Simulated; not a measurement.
System: ZnO.

Computed with an electronic-structure code: relaxed lattice of one prototype by several density functionals, zero stress, symmetry kept, spin-unpolarised plane waves.

prototype h-MgO (five-fold); atoms in cell 4; periodic directions 3.

Describe the result: the volume per atom by functional. The cases: r2SCAN; LDA; PBE; PBEsol; HSE06.

The least value, 10.878 Å³, is that of LDA, and the largest, 11.861 Å³, that of PBE. In rising order: LDA (10.878), PBEsol (11.300), r2SCAN (11.316), HSE06 (11.420), PBE (11.861), in Å³. The lattice constant a, in Å, is 3.417 for r2SCAN, 3.368 for LDA, 3.444 for PBE, 3.410 for PBEsol and 3.424 for HSE06. The lattice constant c, in Å, is 4.478 for r2SCAN, 4.428 for LDA, 4.618 for PBE, 4.489 for PBEsol and 4.500 for HSE06.

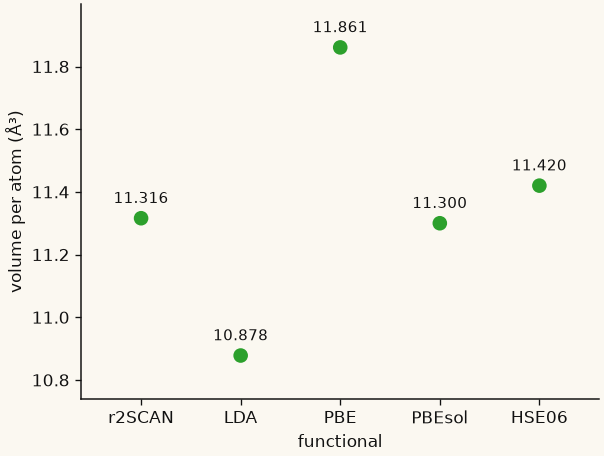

Time and hardware: 5 timed runs behind this (inputs of 4 atoms) needed 33 s to 5.2 min of wall time each (median 87 s), on 2 threads (processor not recorded). The program was a development build.
